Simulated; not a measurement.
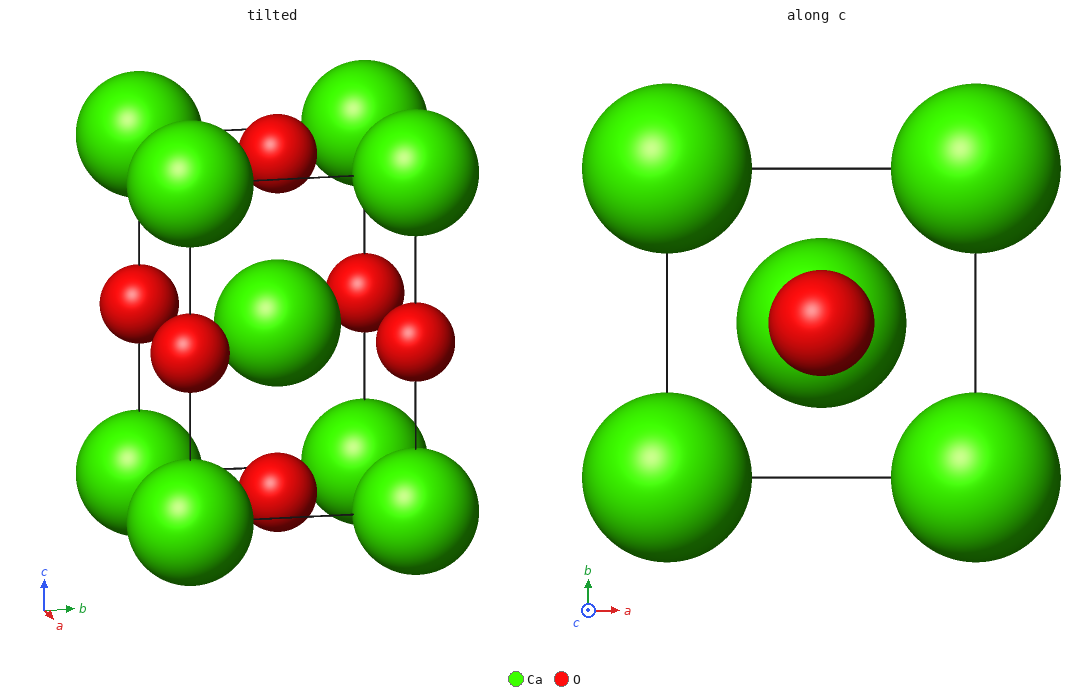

The figure gives a spheres-only picture of the atoms, viewed slightly off an axis and along the c axis. The lines enclose the conventional unit cell; boundary atoms appear with their images.

CaO, space group I4/mmm (No. 139), a = 3.193 Å, b = 3.193 Å, c = 4.795 Å, α = 90.00°, β = 90.00°, γ = 90.00°. The structure comes from a structure type filled with these elements by a generator (whether the compound takes this form wasn't checked). The cell was then strained or its atoms displaced on purpose. It went into a calculation with the program.

This one geometry was computed with an electronic-structure code (DFT, plane waves, PAW) at three levels of theory: r2SCAN, HSE06 and PBE. It was relaxed with r2SCAN and then strained.

> Which level gives the highest pressure at this volume, and what does that say about its equilibrium volume?

Highest: PBE (21.7 GPa), which points to the largest equilibrium volume. Lowest, with the smallest volume: r2SCAN (19.4 GPa) and HSE06 (19.4 GPa). Levels within 0.5 GPa of each other can't be told apart.

> How does the band gap change with the level of theory?

PBE: a gap of 3.46 eV, indirect; r2SCAN: a gap of 4.01 eV, indirect; HSE06: a gap of 5.15 eV, indirect.

> Collect the results in a table.

| level | cutoff (eV) | k-mesh of the run's cell | gap (eV) | pressure (GPa) |
| --- | --- | --- | --- | --- |
| r2SCAN | 500 | 10×10×10 | 4.01 | 19.4 |
| HSE06 | 420 | 6×6×6 | 5.15 | 19.4 |
| PBE | 420 | 10×10×10 | 3.46 | 21.7 |

Gaps are taken on the k-mesh or band path of each run.

Wall times with 2 atoms in the input: PBE single point, 1.6 s; r2SCAN single point, 2.8 s; HSE06 single point, 30 s. They ran on 4 threads (processor not recorded). Launch command: `dft run input.yaml --threads 4 --pin off --max-ram 3686MiB --backend cpu --events-out ev --progress --plain --runs-dir out`. The times give a sense of scale, and aren't a controlled comparison. The program was a development build.
